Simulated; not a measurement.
System: SiO$_{2}$, space group Imm2 (No. 44), 12 atoms in the cell.

```yaml
crystal:
  lattice:
    - [-4.41547, 4.43492, 2.54228]
    - [4.41547, -4.43492, 2.54228]
    - [4.41547, 4.43492, -2.54228]
  atoms:
    - { symbol: Si, position: [0.67691, 0.67799, 0.35551] }
    - { symbol: Si, position: [0.32247, 0.32140, 0.64449] }
    - { symbol: Si, position: [0.32247, 0.67799, 0.00108] }
    - { symbol: Si, position: [0.67691, 0.32140, 0.99892] }
    - { symbol: O, position: [0.58026, 0.58122, 0.55867] }
    - { symbol: O, position: [0.02256, 0.02159, 0.44133] }
    - { symbol: O, position: [0.45044, 0.66584, 0.21540] }
    - { symbol: O, position: [0.65800, 0.44707, 0.21093] }
    - { symbol: O, position: [0.23614, 0.44707, 0.78907] }
    - { symbol: O, position: [0.45044, 0.23503, 0.78460] }
    - { symbol: O, position: [0.02256, 0.58122, 0.00096] }
    - { symbol: O, position: [0.58026, 0.02159, 0.99904] }
```

Method: DFT PBE, scalar-relativistic, plane waves, PAW, no spin polarisation, 6×6×6 k mesh, 420 eV cutoff.

Predict the main features of the band structure and density of states. The path is Γ–X–F0|Σ0–Γ–Λ0|G0–X|Γ–R–W–S–Γ–T–W.

The material is gapped. The gap along this path is 5.51 eV, from the valence-band top between Γ and Λ0 to the conduction-band bottom at Γ; the smallest direct gap, at Γ, is only slightly larger at 5.57 eV. The top valence band spans 0.3 eV and the lowest conduction band 2.7 eV; the flat valence band points to heavy, poorly mobile holes. The direct gaps are 7.96 eV at W, 5.57 eV at Γ and 7.78 eV at R. By projected weight, the top eV of the valence band is O 2p almost alone.

The structure is an invented one, so it need not be a known or stable phase.

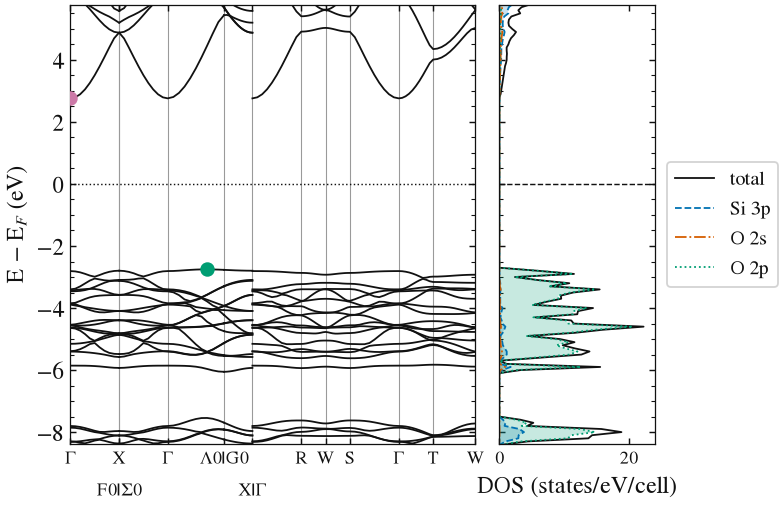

Band structure and density of states. Energies are counted from the Fermi level. The partial curves are projected on Löwdin-orthogonalised atomic shells.

A run of the PBE single point behind this (12 atoms in its input) took 2.7 min of wall time on one thread of Intel Xeon Platinum 8259CL (Skylake/Cascade Lake), with a peak memory of 0.89 GiB. The command was `dft run input.yaml --threads 1 --pin off --max-ram 2560MiB --backend cpu --events-out ev --progress --plain --runs-dir out`. The host was shared with other jobs. The program was a development build.
